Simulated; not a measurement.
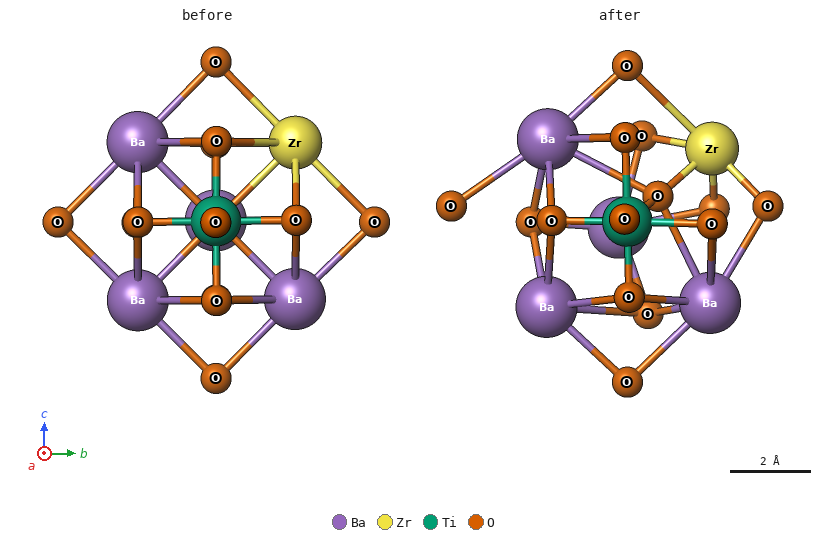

The structure of a defect cell of composition Ba$_{8}$ZrTi$_{7}$O$_{24}$ before (left) and after (right) a relaxation, at one scale.

Style: ball-and-stick. Shown: the atoms within 4.2 Å of the atom that moves most (axes of the cell of the calculation (origin shifted)), along the a axis.

All numbers below come from DFT, PBEsol, PAW, plane waves. Set-up: plane-wave cutoff 420 eV; k-point mesh 1 × 1 × 1; mesh shifted by (0.25, 0.25, 0.25); no spin polarisation; atoms relaxed in a fixed cell; force threshold 0.03 eV/Å; at most 80 steps.

### Describe what moved and what it gained.

After 14 geometry steps the energy has fallen by 14.840 eV per cell of the calculation. Largest force component: 8.5 eV/Å at the start, 0.013 eV/Å at the end. An O atom moves most: 0.99 Å along [1 2 2]. Largest moves by element: O 0.99 Å, Zr 0.70 Å, Ba 0.32 Å, Ti 0.19 Å. The cell doesn't change. Near-neighbour distances that change, for instance: Ba–O 2.806 → 3.942 Å, O–Zr 2.786 → 2.043 Å, O–Zr 2.792 → 3.534 Å, O–Zr 2.816 → 3.551 Å. Near contacts open: Ba–O (2.81 → 3.94 Å). Among the angles between lasting bonds that change: Ba–O–Ti 179.2° → 118.6°, Zr–O–Ti 90.0° → 148.6°, Ba–O–Ba 178.5° → 142.7°.

Limits of the set-up: the periodic images lie only 7.9 Å apart, so the values are limited by the cell's size.

The PBEsol relaxation behind this (40 atoms in its input) took 25 s of wall time on 8 threads of Intel Xeon 6975P-C. The command was `dft run in.yaml --threads 8 --pin off --max-ram 13300MiB --runs-dir r --events-out ev --progress --plain`. The host was shared with other jobs. The program was a development build.
